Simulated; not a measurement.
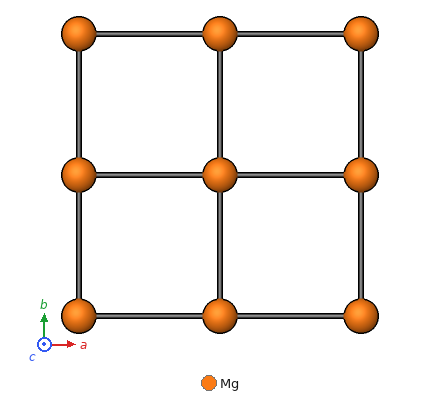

The structure, seen along [001]; the drawing may span several cells.

Structure (in its standard cell), the input geometry of an electronic-structure calculation (not necessarily at equilibrium); the starting structure was generated, so it need not be a known form of this composition:

```
Mg
1.0
     3.05436    0.00000    0.00000
     0.00000    3.05436    0.00000
     0.00000    0.00000    3.05436
Mg
1
Direct
  0.00000 0.00000 0.00000
```

Question: What does the kinematic electron diffraction pattern along [001] look like at 200 kV (B = 0.3 Å²)?

Answer: The spots form a square net with both shortest vectors at d = 3.05 Å, 90.0° apart. They are 1 0 0 and 0 1 0. The pattern has symmetry 4mm. No reflection of this zone is absent.

Strongest reflections with d > 0.94 Å, one of each family (|F|² from tabulated Gaussian fits of the electron scattering factors, times a small damping for the curvature of the Ewald sphere):

| hkl | d (Å) | I (strongest = 100) |
| --- | --- | --- |
| 1 0 0 | 3.054 | 100 |
| 1 1 0 | 2.160 | 45 |
| 2 0 0 | 1.527 | 19 |
| 2 1 0 | 1.366 | 15 |
| 2 2 0 | 1.080 | 8 |
| 3 0 0 | 1.018 | 7 |

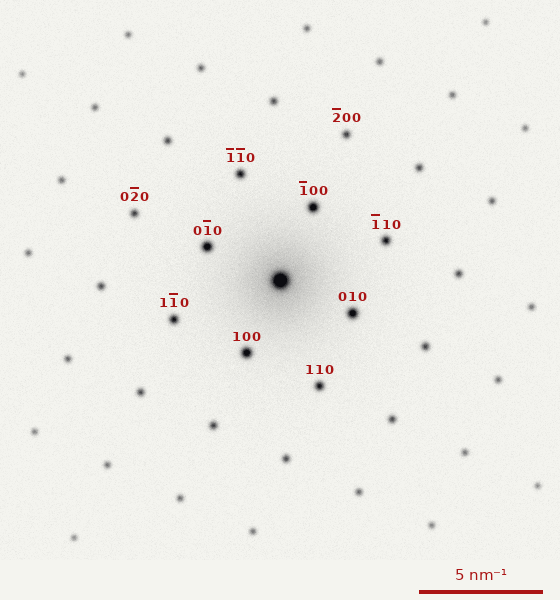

Calculated pattern, seen from the source side with [001] pointing towards the source.

Run time: the calculation behind this took 1.2 s on 2 threads of Arm Neoverse V1. The host was shared, and the program was a development build.
